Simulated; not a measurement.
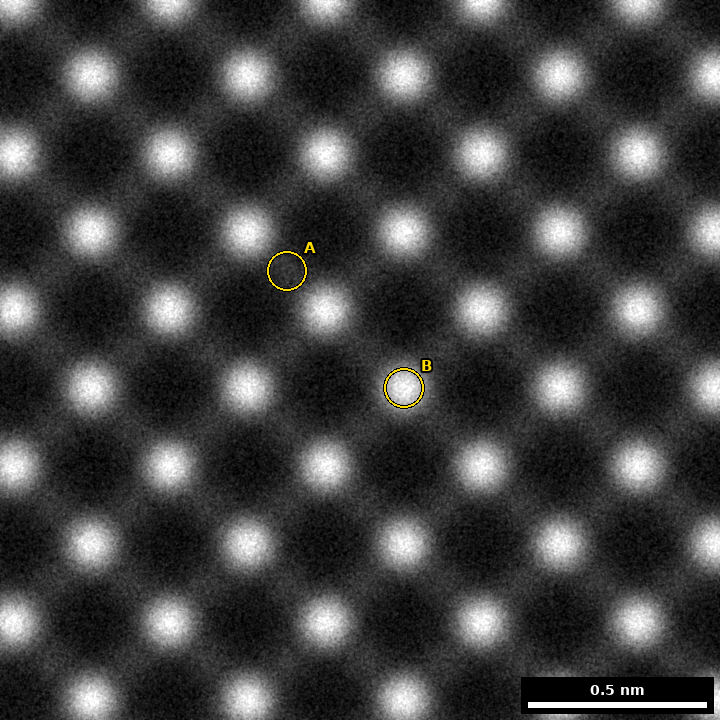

HAADF-like image of LaMg2 (Fd-3m, No. 227) along [001]. The image is simulated as a sum over atoms of Z^1.6, blurred by a 1.01 Å probe (no channelling). The display is stretched by a gamma of 0.65; percentages refer to the linear signal. Shot noise was added. Model: coordinates from a relaxation with DFT, PAW plane waves, pbe; the starting structure was generated, so it need not be a known form of this composition.

```
La Mg
1.0
     8.78917    0.00000    0.00000
     0.00000    8.78917    0.00000
     0.00000    0.00000    8.78917
La Mg
8 16
Direct
  0.00000 0.00000 0.50000
  0.25000 0.75000 0.25000
  0.00000 0.50000 0.00000
  0.25000 0.25000 0.75000
  0.50000 0.00000 0.00000
  0.75000 0.75000 0.75000
  0.50000 0.50000 0.50000
  0.75000 0.25000 0.25000
  0.12500 0.12500 0.12500
  0.62500 0.87500 0.37500
  0.87500 0.87500 0.12500
  0.37500 0.12500 0.37500
  0.12500 0.62500 0.62500
  0.62500 0.37500 0.87500
  0.87500 0.37500 0.62500
  0.37500 0.62500 0.87500
  0.62500 0.12500 0.62500
  0.12500 0.87500 0.87500
  0.37500 0.87500 0.62500
  0.87500 0.12500 0.87500
  0.62500 0.62500 0.12500
  0.12500 0.37500 0.37500
  0.37500 0.37500 0.12500
  0.87500 0.62500 0.37500
```

Question: Name the elements in each circled column.

Answer: A: Mg (1 Mg per 8.79 Å along the beam; about 10 % of the brightest peak). B: La (1 La per 8.79 Å along the beam; the brightest kind). Brightness is counted from the darkest point of the image.

The run behind this (6 atoms in its input) took 36 s (wall time) on 2 threads of Arm Neoverse N1, with a peak memory of 0.55 GiB. Command: `dft run input.yaml --threads 2 --pin off --max-ram 2560MiB --backend cpu --events-out ev --progress --plain --runs-dir out`. The host was shared, so the time is rough. The program was a development build.
